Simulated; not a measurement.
System: PaBr₄, space group I4_1/amd (No. 141) (cell built by us, not taken from a database).

Starting cell:
```
CELL_PARAMETERS angstrom
-4.45655 4.45655 4.14436
4.45655 -4.45655 4.14436
4.45655 4.45655 -4.14436
ATOMIC_POSITIONS crystal
Pa 0.00000 0.00000 0.00000
Pa 0.75000 0.25000 0.50000
Br 0.24428 0.93173 0.31254
Br 0.61919 0.93173 0.68746
Br 0.68173 0.86919 0.18746
Br 0.68173 0.49428 0.81254
Br 0.13081 0.31827 0.81254
Br 0.50572 0.31827 0.18746
Br 0.06827 0.38081 0.31254
Br 0.06827 0.75572 0.68746
```

Input of one of the runs behind the figure:
```
crystal:
  lattice:
    - [-4.4565527214, 4.4565527214, 4.1443640913]
    - [4.4565527214, -4.4565527214, 4.1443640913]
    - [4.4565527214, 4.4565527214, -4.1443640913]
  atoms:
    - { symbol: Pa, position: [0.0, 0.0, 0.0], spin: 1.0 }
    - { symbol: Pa, position: [0.75, 0.25, 0.5], spin: -1.0 }
    - { symbol: Br, position: [0.2442766626, 0.9317349491, 0.3125417135] }
    - { symbol: Br, position: [0.6191932356, 0.9317349491, 0.6874582865] }
    - { symbol: Br, position: [0.6817349491, 0.8691932356, 0.1874582865] }
    - { symbol: Br, position: [0.6817349491, 0.4942766626, 0.8125417135] }
    - { symbol: Br, position: [0.1308067644, 0.3182650509, 0.8125417135] }
    - { symbol: Br, position: [0.5057233374, 0.3182650509, 0.1874582865] }
    - { symbol: Br, position: [0.0682650509, 0.3808067644, 0.3125417135] }
    - { symbol: Br, position: [0.0682650509, 0.7557233374, 0.6874582865] }
basis:
  ecutwfc: 420
  ecutrho_ratio: 4
kpoints:
  mp_grid: { grid: [4, 4, 4] }
hamiltonian:
  xc: pbe
scf:
  occupations: { method: gaussian, width: 0.05 }
output:
  forces: true
  stress: true
  eigenvalues: true
  populations: true
  write_density: true
  write_potential: true
  elf: true
  volumetric_format: npy
magnetization:
  spin_polarized: true
```

Command:
```bash
dft run input.yaml --threads 4 --pin off --max-ram 6144MiB --backend cpu --events-out ev --progress --plain --runs-dir out
```

Method: plane-wave density functional theory, PAW datasets, Gaussian smearing 0.05 eV: magnetic starts at the geometry given; energies counted from the first row's state on a like mesh; signs (u up, d down) over the magnetic atoms in order. Level: PBE, collinear spin, no spin-orbit coupling.

PAW set soft_2; wave cutoff 420 eV; k mesh of first row 4×4×4.

Key: 1 = ferromagnetic (signs uu); 2 = no spin polarisation; 3 = antiferromagnetic in the cell (signs ud); 4 = small parallel starting moments (signs uu).

Describe the result: the energy relative to the first start of each magnetic start.

Among these starts the lowest are no. 3, no. 1 and no. 4, which are equal within what the calculation resolves; no. 2 is 45.25 meV/atom higher.

| magnetic start | energy relative to the first start (meV/atom) | largest moment (μB) | pressure (GPa) | gap on the k mesh (eV) |
| --- | --- | --- | --- | --- |
| no. 1 | 0.00 | 0.949 | 0.00 | 0.000 |
| no. 2 | 45.11 | 0.000 | −0.36 | 0.000 |
| no. 3 | −0.14 | 0.935 | 0.01 | 0.227 |
| no. 4 | 0.00 | 0.949 | 0.00 | 0.000 |

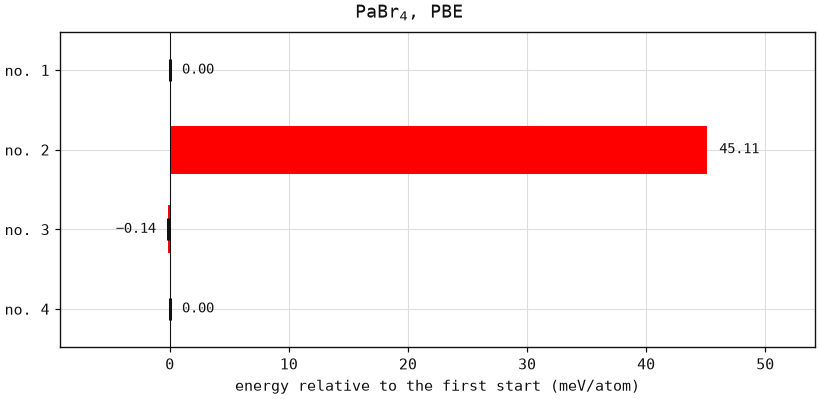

Wall time of the runs with 10 atoms in the input, where recorded: PBE single point (3 runs), 5.8 to 24 s each; PBE fixed-volume relaxation, 50 s. They ran on 4 threads of Arm Neoverse V1. The times give a sense of scale, and aren't a controlled comparison. The hosts were shared, so the times are rough. The program was a development build.
